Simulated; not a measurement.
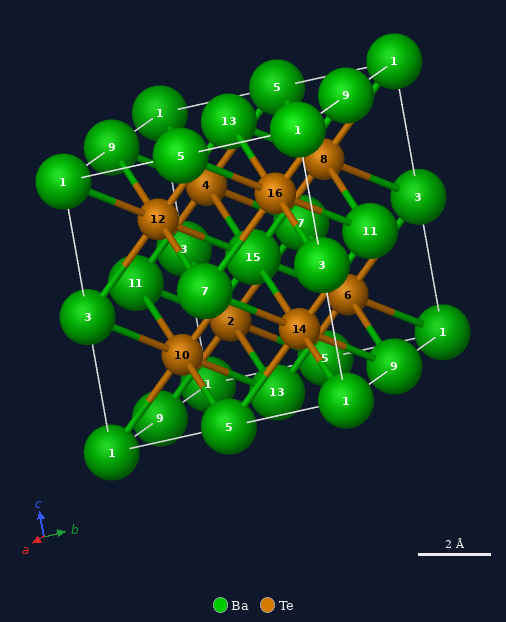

*The structure as given in the input (ball-and-stick view of the cell of the calculation, seen slightly off an axis; atoms are numbered from 1 in the order of the input). An atom can appear more than once, as a periodic image.*

Near neighbours in the periodic cell (some may lie outside the picture): Ba has 6 Te at 3.53 Å; Te has 6 Ba at 3.53 Å.

**Molecular dynamics of BaTe (part 1 of 2)**

System: BaTe (Fm-3m, 16 atoms in the cell).
Method: DFT, PBEsol, plane waves, PAW, no spin polarisation.

The structure was built on a prototype by a generator. The geometry comes from this level: r2SCAN. It belongs to a series of runs on one base structure; here: NVT, Langevin thermostat at 800 K. Figures and captions count atoms from 1; the log counts them from 0 in places.

**Input file**
```yaml
crystal:
  lattice:
    - [0.0, 7.064773669, 7.064773669]
    - [7.064773669, 0.0, 7.064773669]
    - [7.064773669, 7.064773669, 0.0]
  atoms:
    - { symbol: Ba, position: [0.0, 0.0, 0.0] }
    - { symbol: Te, position: [0.25, 0.25, 0.25] }
    - { symbol: Ba, position: [0.0, 0.0, 0.5] }
    - { symbol: Te, position: [0.25, 0.25, 0.75] }
    - { symbol: Ba, position: [0.0, 0.5, 0.0] }
    - { symbol: Te, position: [0.25, 0.75, 0.25] }
    - { symbol: Ba, position: [0.0, 0.5, 0.5] }
    - { symbol: Te, position: [0.25, 0.75, 0.75] }
    - { symbol: Ba, position: [0.5, 0.0, 0.0] }
    - { symbol: Te, position: [0.75, 0.25, 0.25] }
    - { symbol: Ba, position: [0.5, 0.0, 0.5] }
    - { symbol: Te, position: [0.75, 0.25, 0.75] }
    - { symbol: Ba, position: [0.5, 0.5, 0.0] }
    - { symbol: Te, position: [0.75, 0.75, 0.25] }
    - { symbol: Ba, position: [0.5, 0.5, 0.5] }
    - { symbol: Te, position: [0.75, 0.75, 0.75] }
kpoints:
  mp_grid: { grid: [2, 2, 2] }
hamiltonian:
  xc: pbesol
scf:
  occupations: { method: fermi_dirac, width: 0.069 }
md:
  ensemble: nvt_langevin
  temperature: 800
  timestep: 1.5
  n_steps: 30
  initial_velocities: maxwell_boltzmann
  seed: 6841
```

Launched with:
```bash
dft run input.yaml --threads 4 --pin off --max-ram 3686MiB --backend cpu --events-out ev --progress --plain --runs-dir out
```

**What the program printed**
```
Warning: md: disabling space-group detection — thermal motion breaks the input geometry's symmetry, so no spatial operation reduces the k-mesh or symmetrises the density; time reversal is kept, so that k and −k are solved as one point where they differ and the mesh holds both, and exact exchange and, on two spinor components, a DFT+U term hold to it where the run has them: on two components no moment then forms, and a state that bears one, which a typed moment (crystal.atoms[].spin; refused beside efield: under a hybrid functional) reaches, can lie lower, under hf by electronvolts; crystal.symmetry.detect: false (a key that needs symmetry detection or time reversal refuses this as the deck is read) with time_reversal: false beside it drops time reversal too
Engine: dft, aarch64-unknown-linux-gnu
Pseudopotentials: kind: paw
Pseudopotential: Ba, paw, valence charge 10, recommended cutoff 420 eV (normal), Ba.paw
Pseudopotential: Te, paw, valence charge 16, recommended cutoff 420 eV (normal), Te.paw
Functional definition: PBEsol
  exchange = pbesol_x
  correlation = pbesol_c
Crystal: 16 atoms, lattice volume = 705.220 Å³
Basis set: ecut = 420 eV, 13803 PW (Γ), exchange–correlation on 144×144×144 points (8 copies of the dense FFT grid, shifted against one another)
Bands: 125, of which v1, the nominal top of the filled ones, is band 104 counted from 1 (103 counted from 0)
Symmetry: 1 space group operations
k-points: 8
Non-local potential: Ba, projectors of the file, l = 0: 3, l = 1: 2, l = 2: 2, l = 3: 2
Non-local potential: Te, projectors of the file, l = 0: 2, l = 1: 2, l = 2: 2, l = 3: 2
PAW form: soft (Blöchl's): semilocal exchange-correlation on the pseudo side does not see the compensation charge
PAW frozen core: Ba, regenerated for the run's functional, and the local potential with it (the file was generated under x = pbe(κ = 0.804, μ = 0.2195149727645171), c = pbe(β = 0.06672455060314922))
PAW frozen core: Te, regenerated for the run's functional, and the local potential with it (the file was generated under x = pbe(κ = 0.804, μ = 0.2195149727645171), c = pbe(β = 0.06672455060314922))
PAW one-centre angular grid: Ba, 194 points (default); XC on 64 Gauss nodes
PAW one-centre angular grid: Te, 590 points (default); XC on 64 Gauss nodes
Initial density: superposition of atomic densities (neutral atoms: chi_scale 0, normalization atom), corrected by the library's trained network
Initial wavefunctions: pseudopotential atomic-orbital guess
Functional: x = pbesol(κ = 0.804, μ = 0.12345679012345678), c = pbesol(β = 0.046)
SCF iter   1: F=—  HF=-102141.440784 eV  |F-HF|=—  |Δ(HF+E_count)|=         —  Δρ=1.93e-3  dr2=5.38e-2  ethr=1.77e-3  ⟨swp⟩=14.9  Hψ=5283  notcnv=0  defer=3
preconditioner: auto → Resta (q_TF=auto, 2.226 Å⁻¹)  ε∞=2.9  [insulator: Δε(μ)=1.516 eV  Ē_g=10.668 eV  σ=0.069 eV  W_gap=1.00  n_scr=136 (ndim 8)  ℏωp=14.8 eV  f_vac=0.013  D(μ)=0.00/eV (n_scr^D=0)  ε∞_Penn≈2.9]
SCF iter   2: F=—  HF=-102141.426889 eV  |F-HF|=—  |Δ(HF+E_count)|=   1.39e-2  Δρ=8.59e-4  dr2=7.81e-3  ethr=2.59e-5  ⟨swp⟩=3.0  Hψ=1980  notcnv=0  defer=12
SCF iter   3: F=—  HF=-102141.426696 eV  |F-HF|=—  |Δ(HF+E_count)|=   1.93e-4  Δρ=3.06e-4  dr2=6.93e-4  ethr=3.75e-6  ⟨swp⟩=2.0  Hψ=1178  notcnv=0  defer=12
SCF iter   4: F=—  HF=-102141.426983 eV  |F-HF|=—  |Δ(HF+E_count)|=   2.87e-4  Δρ=4.02e-5  dr2=1.66e-5  ethr=3.33e-7  ⟨swp⟩=2.0  Hψ=1145  notcnv=0  defer=12
SCF iter   5: F=—  HF=-102141.426868 eV  |F-HF|=—  |Δ(HF+E_count)|=   1.15e-4  Δρ=1.15e-5  dr2=1.11e-6  ethr=7.99e-9  ⟨swp⟩=3.0  Hψ=1761  notcnv=0  defer=12
SCF iter   6: F=—  HF=-102141.426870 eV  |F-HF|=—  |Δ(HF+E_count)|=   1.59e-6  Δρ=3.30e-6  dr2=2.54e-7  ethr=5.33e-10  ⟨swp⟩=3.0  Hψ=1792  notcnv=0  defer=12
SCF iter   7: F=-102141.426870 eV  HF=-102141.426870 eV  |F-HF|=6.64e-9  |Δ(HF+E_count)|=   5.27e-9  Δρ=1.06e-6  dr2=1.25e-8  ethr=7.69e-12  ⟨swp⟩=4.0  Hψ=4315  notcnv=0
SCF 1 converged in 7 iterations: F = -102141.426870 eV  dr2 = 1.25e-8
  greatest PAW one-centre occupation: 0.998 electrons in one spin orbital (limit 2), on the Te atom at site 15 (counted from 0), in its partial waves of l = 2
md step     0: t =     0.00 fs  T =   750.0 K  F+E_penalty+E_count = -102141.42686964 eV  E_kin = 1.551120 eV  (7 SCF iters)
Initial density: handed on by an earlier stage of this run
Initial wavefunctions: those handed on with the density
iter 1 solved again at ethr=4.83e-7 eV; its pass at ethr=3.10e-3 eV (dr2=1.00e-3 eV) is discarded
SCF iter   1: F=—  HF=-102141.426578 eV  |F-HF|=—  |Δ(HF+E_count)|=         —  Δρ=2.98e-4  dr2=1.04e-3  ethr=4.83e-7  ⟨swp⟩=3.9  Hψ=6798  notcnv=0
preconditioner: auto → Resta (q_TF=auto, 2.226 Å⁻¹)  ε∞=2.9  [insulator: Δε(μ)=1.564 eV  Ē_g=10.674 eV  σ=0.069 eV  W_gap=1.00  n_scr=136 (ndim 8)  ℏωp=14.8 eV  f_vac=0.011  D(μ)=0.00/eV (n_scr^D=0)  ε∞_Penn≈2.9]
SCF iter   2: F=—  HF=-102141.426310 eV  |F-HF|=—  |Δ(HF+E_count)|=   2.68e-4  Δρ=1.26e-4  dr2=1.29e-4  ethr=4.83e-7  ⟨swp⟩=2.0  Hψ=1792  notcnv=0
SCF iter   3: F=—  HF=-102141.426267 eV  |F-HF|=—  |Δ(HF+E_count)|=   4.34e-5  Δρ=3.92e-5  dr2=1.22e-5  ethr=6.19e-8  ⟨swp⟩=2.9  Hψ=1808  notcnv=0
SCF iter   4: F=—  HF=-102141.426128 eV  |F-HF|=—  |Δ(HF+E_count)|=   1.39e-4  Δρ=6.94e-6  dr2=6.03e-7  ethr=5.89e-9  ⟨swp⟩=2.9  Hψ=1753  notcnv=0
SCF iter   5: F=—  HF=-102141.426128 eV  |F-HF|=—  |Δ(HF+E_count)|=   1.46e-7  Δρ=2.34e-6  dr2=5.68e-8  ethr=2.90e-10  ⟨swp⟩=2.0  Hψ=1802  notcnv=0
SCF iter   6: F=-102141.426128 eV  HF=-102141.426128 eV  |F-HF|=3.93e-10  |Δ(HF+E_count)|=   2.61e-8  Δρ=6.52e-7  dr2=5.29e-9  ethr=7.69e-12  ⟨swp⟩=5.0  Hψ=3875  notcnv=0
SCF 2 converged in 6 iterations: F = -102141.426128 eV  dr2 = 5.29e-9
  greatest PAW one-centre occupation: 0.998 electrons in one spin orbital (limit 2), on the Te atom at site 13 (counted from 0), in its partial waves of l = 2
md step     1: t =     1.50 fs  T =   743.3 K  F+E_penalty+E_count = -102141.42612848 eV  E_kin = 1.537193 eV  (6 SCF iters)
[... from here on the SCF iterations and repeated set-up lines of each step are left out, up to the last step ...]
SCF 3 converged in 6 iterations: F = -102141.423987 eV  dr2 = 4.72e-9
md step     2: t =     3.00 fs  T =   687.5 K  F+E_penalty+E_count = -102141.42398689 eV  E_kin = 1.421832 eV  (6 SCF iters)
SCF 4 converged in 6 iterations: F = -102141.420544 eV  dr2 = 4.17e-9
md step     3: t =     4.50 fs  T =   689.5 K  F+E_penalty+E_count = -102141.42054408 eV  E_kin = 1.426099 eV  (6 SCF iters)
SCF 5 converged in 6 iterations: F = -102141.415758 eV  dr2 = 4.33e-9
md step     4: t =     6.00 fs  T =   714.4 K  F+E_penalty+E_count = -102141.41575828 eV  E_kin = 1.477511 eV  (6 SCF iters)
SCF 6 converged in 4 iterations: F = -102141.409434 eV  dr2 = 4.37e-9
md step     5: t =     7.50 fs  T =   808.0 K  F+E_penalty+E_count = -102141.40943368 eV  E_kin = 1.671027 eV  (4 SCF iters)
SCF 7 converged in 4 iterations: F = -102141.401522 eV  dr2 = 5.41e-9
md step     6: t =     9.00 fs  T =   774.8 K  F+E_penalty+E_count = -102141.40152230 eV  E_kin = 1.602410 eV  (4 SCF iters)
SCF 8 converged in 4 iterations: F = -102141.392072 eV  dr2 = 8.00e-9
md step     7: t =    10.50 fs  T =   816.5 K  F+E_penalty+E_count = -102141.39207154 eV  E_kin = 1.688621 eV  (4 SCF iters)
SCF 9 converged in 4 iterations: F = -102141.380888 eV  dr2 = 4.09e-9
md step     8: t =    12.00 fs  T =   877.7 K  F+E_penalty+E_count = -102141.38088782 eV  E_kin = 1.815252 eV  (4 SCF iters)
SCF 10 converged in 4 iterations: F = -102141.367892 eV  dr2 = 5.46e-9
md step     9: t =    13.50 fs  T =   911.8 K  F+E_penalty+E_count = -102141.36789206 eV  E_kin = 1.885831 eV  (4 SCF iters)
SCF 11 converged in 6 iterations: F = -102141.353137 eV  dr2 = 6.69e-9
md step    10: t =    15.00 fs  T =   915.9 K  F+E_penalty+E_count = -102141.35313699 eV  E_kin = 1.894331 eV  (6 SCF iters)
SCF 12 converged in 4 iterations: F = -102141.336630 eV  dr2 = 6.90e-9
md step    11: t =    16.50 fs  T =   931.5 K  F+E_penalty+E_count = -102141.33662976 eV  E_kin = 1.926483 eV  (4 SCF iters)
SCF 13 converged in 4 iterations: F = -102141.318382 eV  dr2 = 7.93e-9
md step    12: t =    18.00 fs  T =   925.7 K  F+E_penalty+E_count = -102141.31838230 eV  E_kin = 1.914513 eV  (4 SCF iters)
SCF 14 converged in 4 iterations: F = -102141.298784 eV  dr2 = 5.93e-9
md step    13: t =    19.50 fs  T =   902.6 K  F+E_penalty+E_count = -102141.29878397 eV  E_kin = 1.866728 eV  (4 SCF iters)
SCF 15 converged in 4 iterations: F = -102141.277982 eV  dr2 = 6.92e-9
md step    14: t =    21.00 fs  T =   885.5 K  F+E_penalty+E_count = -102141.27798183 eV  E_kin = 1.831294 eV  (4 SCF iters)
SCF 16 converged in 4 iterations: F = -102141.255837 eV  dr2 = 5.83e-9
md step    15: t =    22.50 fs  T =   897.4 K  F+E_penalty+E_count = -102141.25583735 eV  E_kin = 1.856013 eV  (4 SCF iters)
SCF 17 converged in 4 iterations: F = -102141.231945 eV  dr2 = 5.21e-9
md step    16: t =    24.00 fs  T =   948.7 K  F+E_penalty+E_count = -102141.23194504 eV  E_kin = 1.961969 eV  (4 SCF iters)
SCF 18 converged in 4 iterations: F = -102141.206135 eV  dr2 = 6.96e-9
md step    17: t =    25.50 fs  T =   971.7 K  F+E_penalty+E_count = -102141.20613549 eV  E_kin = 2.009650 eV  (4 SCF iters)
SCF 19 converged in 4 iterations: F = -102141.178511 eV  dr2 = 6.83e-9
md step    18: t =    27.00 fs  T =  1049.1 K  F+E_penalty+E_count = -102141.17851119 eV  E_kin = 2.169797 eV  (4 SCF iters)
SCF 20 converged in 4 iterations: F = -102141.149235 eV  dr2 = 3.96e-9
md step    19: t =    28.50 fs  T =  1024.0 K  F+E_penalty+E_count = -102141.14923464 eV  E_kin = 2.117843 eV  (4 SCF iters)
SCF 21 converged in 6 iterations: F = -102141.119046 eV  dr2 = 6.68e-9
md step    20: t =    30.00 fs  T =   952.7 K  F+E_penalty+E_count = -102141.11904605 eV  E_kin = 1.970409 eV  (6 SCF iters)
SCF 22 converged in 4 iterations: F = -102141.087472 eV  dr2 = 8.94e-9
md step    21: t =    31.50 fs  T =   998.9 K  F+E_penalty+E_count = -102141.08747238 eV  E_kin = 2.065833 eV  (4 SCF iters)
SCF 23 converged in 4 iterations: F = -102141.054109 eV  dr2 = 5.82e-9
md step    22: t =    33.00 fs  T =   986.6 K  F+E_penalty+E_count = -102141.05410862 eV  E_kin = 2.040388 eV  (4 SCF iters)
SCF 24 converged in 4 iterations: F = -102141.019854 eV  dr2 = 4.46e-9
md step    23: t =    34.50 fs  T =   955.3 K  F+E_penalty+E_count = -102141.01985419 eV  E_kin = 1.975791 eV  (4 SCF iters)
SCF 25 converged in 4 iterations: F = -102140.984311 eV  dr2 = 7.58e-9
md step    24: t =    36.00 fs  T =   978.8 K  F+E_penalty+E_count = -102140.98431072 eV  E_kin = 2.024283 eV  (4 SCF iters)
SCF 26 converged in 4 iterations: F = -102140.947080 eV  dr2 = 6.71e-9
md step    25: t =    37.50 fs  T =   979.1 K  F+E_penalty+E_count = -102140.94708026 eV  E_kin = 2.024915 eV  (4 SCF iters)
SCF 27 converged in 4 iterations: F = -102140.908540 eV  dr2 = 5.12e-9
md step    26: t =    39.00 fs  T =   997.1 K  F+E_penalty+E_count = -102140.90854026 eV  E_kin = 2.062183 eV  (4 SCF iters)
SCF 28 converged in 4 iterations: F = -102140.868481 eV  dr2 = 7.44e-9
md step    27: t =    40.50 fs  T =   984.3 K  F+E_penalty+E_count = -102140.86848104 eV  E_kin = 2.035719 eV  (4 SCF iters)
SCF 29 converged in 4 iterations: F = -102140.827141 eV  dr2 = 4.16e-9
md step    28: t =    42.00 fs  T =   928.6 K  F+E_penalty+E_count = -102140.82714136 eV  E_kin = 1.920509 eV  (4 SCF iters)
SCF 30 converged in 4 iterations: F = -102140.785810 eV  dr2 = 6.15e-9
md step    29: t =    43.50 fs  T =   883.6 K  F+E_penalty+E_count = -102140.78580970 eV  E_kin = 1.827363 eV  (4 SCF iters)
iter 1 solved again at ethr=4.78e-7 eV; its pass at ethr=3.10e-3 eV (dr2=9.94e-4 eV) is discarded
SCF iter   1: F=—  HF=-102140.744731 eV  |F-HF|=—  |Δ(HF+E_count)|=         —  Δρ=3.17e-4  dr2=1.05e-3  ethr=4.78e-7  ⟨swp⟩=3.1  Hψ=6121  notcnv=0
preconditioner: auto → Resta (q_TF=auto, 2.226 Å⁻¹)  ε∞=2.9  [insulator: Δε(μ)=1.554 eV  Ē_g=10.628 eV  σ=0.069 eV  W_gap=1.00  n_scr=136 (ndim 8)  ℏωp=14.8 eV  f_vac=0.012  D(μ)=0.00/eV (n_scr^D=0)  ε∞_Penn≈2.9]
SCF iter   2: F=—  HF=-102140.744459 eV  |F-HF|=—  |Δ(HF+E_count)|=   2.72e-4  Δρ=1.40e-4  dr2=1.62e-4  ethr=4.78e-7  ⟨swp⟩=2.0  Hψ=1736  notcnv=0
SCF iter   3: F=—  HF=-102140.744419 eV  |F-HF|=—  |Δ(HF+E_count)|=   4.01e-5  Δρ=3.80e-5  dr2=1.25e-5  ethr=7.77e-8  ⟨swp⟩=2.0  Hψ=1714  notcnv=0
SCF iter   4: F=—  HF=-102140.744262 eV  |F-HF|=—  |Δ(HF+E_count)|=   1.56e-4  Δρ=7.61e-6  dr2=7.20e-7  ethr=6.00e-9  ⟨swp⟩=2.0  Hψ=1736  notcnv=0
SCF iter   5: F=—  HF=-102140.744263 eV  |F-HF|=—  |Δ(HF+E_count)|=   1.39e-7  Δρ=2.70e-6  dr2=7.52e-8  ethr=3.46e-10  ⟨swp⟩=2.0  Hψ=1811  notcnv=0
SCF iter   6: F=-102140.744263 eV  HF=-102140.744263 eV  |F-HF|=3.35e-10  |Δ(HF+E_count)|=   3.10e-8  Δρ=7.27e-7  dr2=5.89e-9  ethr=7.69e-12  ⟨swp⟩=5.0  Hψ=3800  notcnv=0
SCF 31 converged in 6 iterations: F = -102140.744263 eV  dr2 = 5.89e-9
md step    30: t =    45.00 fs  T =   871.1 K  F+E_penalty+E_count = -102140.74426259 eV  E_kin = 1.801541 eV  (6 SCF iters)
```

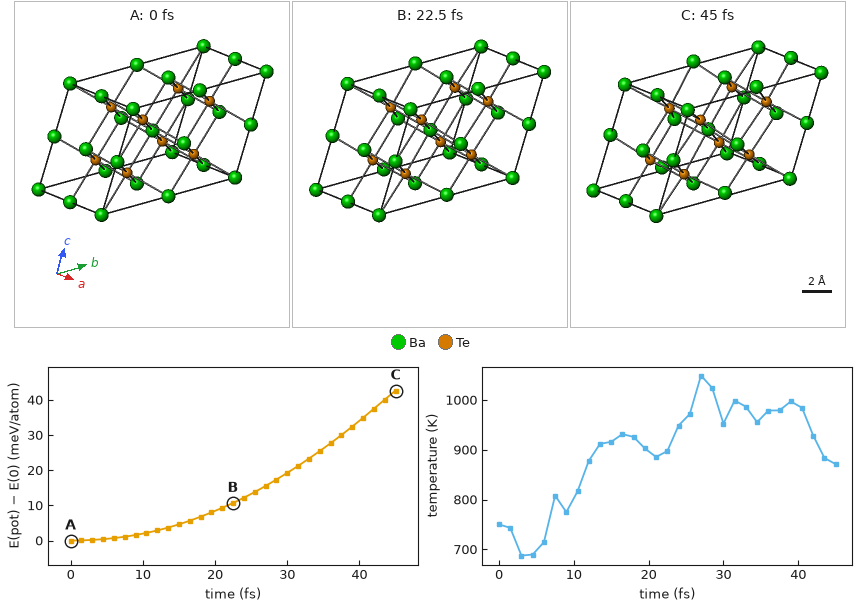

*Frames of the molecular dynamics (ball-and-stick, reduced simulation cell, seen slightly off an axis) above the curves, on which the letters mark them.*

The trajectory kept here has 31 frames over 45 fs. The temperature starts at 750 K, ranges from 687 to 1049 K and averages 963 K over the second half. The potential energy ends 42.7 meV/atom above its first value. With the common drift removed, the root-mean-square displacement is 0.17 Å, and Te12 has moved furthest (0.28 Å).

```
SCF converged after 6 iterations
Free energy (F): -102140.744263 eV
Harris-Foulkes:  -102140.744263 eV  (|F-HF|=3.35e-10)
Internal energy: -102140.744251 eV  (E = F + TS)
E sigma→0 (E₀):  -102140.744257 eV
Entropy (-TS):   -0.000012 eV (-0.001 meV/atom)
Fermi energy:    6.798687 eV
--- Per-component energies (eV) ---
  E_band       = -2751.570881
  E_kinetic    = 2795.727348
  E_local      = -15154.595293  (includes V_loc(G=0)·N_el)
  E_nonlocal   = -1993.788081
  E_hartree    = 8434.868343
  E_xc         = -2324.469936
  E_vxc        = -1921.689138  (∫ρ·V_xc dr)
  E_paw        = -77806.270354  (= ΣΔE_a)
  E_vpaw       = -3346.959881  (= ΣTr[D̂ρ^β])
  E_aug_tail   = -0.001488  (compensation charges beyond the density's cutoff)
  E_ewald      = -16096.424776
  E_core_change = 4.209987  (= ΣΔE_core)
  E_smearing   = -0.000012  (= −TS)
  E_closure    = -0.000000  (closes the sum)
  Σ components = -102140.744263   (vs F -102140.744263, Δ=0.00e0)
```

Time and hardware: the PBEsol dynamics run behind this (16 atoms in its input) took 5.5 min (wall time) on 4 threads of Arm Neoverse V1, with a peak memory of 2.6 GiB. The host was shared, so the time is rough. The program was a development build.
